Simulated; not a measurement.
Structure of Si:

```cif
data_structure
_symmetry_space_group_name_H-M 'Pm-3m'
_symmetry_Int_Tables_number 221
_cell_length_a 2.5303
_cell_length_b 2.5303
_cell_length_c 2.5303
_cell_angle_alpha 90.000
_cell_angle_beta 90.000
_cell_angle_gamma 90.000
_cell_volume 16.20
loop_
_atom_site_label
_atom_site_type_symbol
_atom_site_symmetry_multiplicity
_atom_site_Wyckoff_symbol
_atom_site_fract_x
_atom_site_fract_y
_atom_site_fract_z
_atom_site_occupancy
Si1 Si 1 a 0.00000 0.00000 0.00000 1
```

Structure used: the input geometry of an electronic-structure calculation (not necessarily at equilibrium); the starting structure was generated, so it need not be a known form of this composition.

> Which powder rings are expected with λ = 0.7107 Å and a flat detector at 220 mm? List the innermost 6, leaving out those under 3 % of the strongest.

```tsv
ring	radius	2θ (°)	d (Å)	hkl
1	63.7 mm	16.15	2.53	100
2	93.0 mm	22.91	1.789	110
3	117.7 mm	28.16	1.461	111
4	140.8 mm	32.62	1.265	200
5	163.4 mm	36.60	1.132	210
6	186.2 mm	40.24	1.033	211
```

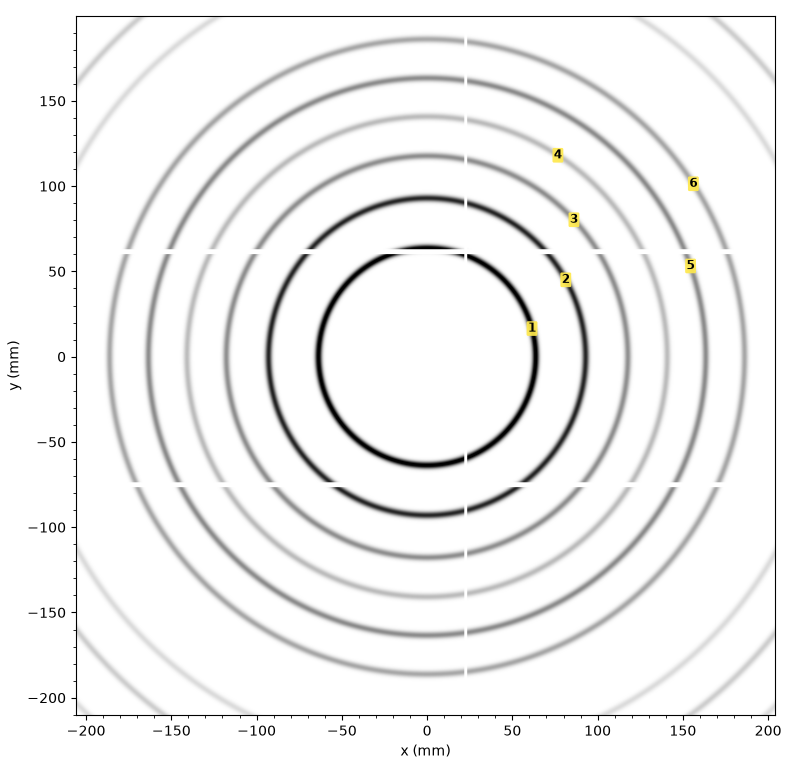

Simulated X-ray powder rings on a flat area detector normal to the beam: λ = 0.7107 Å, sample-to-detector distance 220 mm, axes in mm from the beam centre, for a fine-grained powder without texture. Kinematic intensities with B = 0.8 Å² for all atoms, without absorption; brightness goes as intensity to the power 0.6, clipped at the top. Reflections closer than the ring width show as one ring. The numbers mark the rings of the table.

Timing: the run behind this took 3.4 s (wall time) on one thread of Intel Xeon Platinum 8259CL (Skylake/Cascade Lake). Launch command: `dft run input.yaml --threads 1 --pin off --max-ram 3584MiB --backend cpu --events-out ev --progress --plain --runs-dir out`. The host was shared, so the time is rough. The program was a development build.
